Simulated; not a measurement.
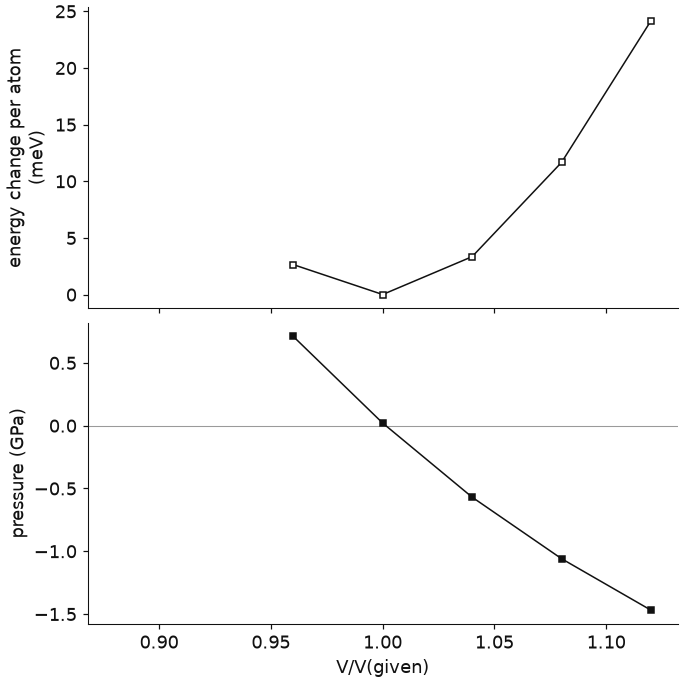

The plot gives the computed energy change per atom and pressure against V/V(given) for Yb, space group P6_3/mmc (No. 194).

Cell as given: a = 3.797 Å, b = 3.797 Å, c = 12.446 Å, α = 90.00°, β = 90.00°, γ = 120.00°; 4 atoms.

Calculation: plane-wave DFT, scalar-relativistic PAW made under PBE with cores redone for the functional, no dispersion; the given relaxed cell is scaled uniformly, energy at zero smearing counts from the unscaled cell, pressure at the given Fermi-Dirac smearing is positive in compression. Level: RPBE, no spin polarisation.

- wave cutoff: 420 eV
- smearing width: 0.1 eV
- k mesh: 11×11×3

V(given) is 38.84 Å³/atom.

The points at V/V(given) 0.88 and 0.92 are left out of the plot. What values does the calculation give there?

```tsv
V/V(given)	energy change per atom (meV)	pressure (GPa)
0.88	31.05	2.53
0.92	12.49	1.53
```

Run times: 7 timed runs behind this (RPBE equation of state; inputs of 4 atoms) needed 8 to 15 s of wall time each (median 10 s), on 2 threads (processor not recorded). The program was a development build.
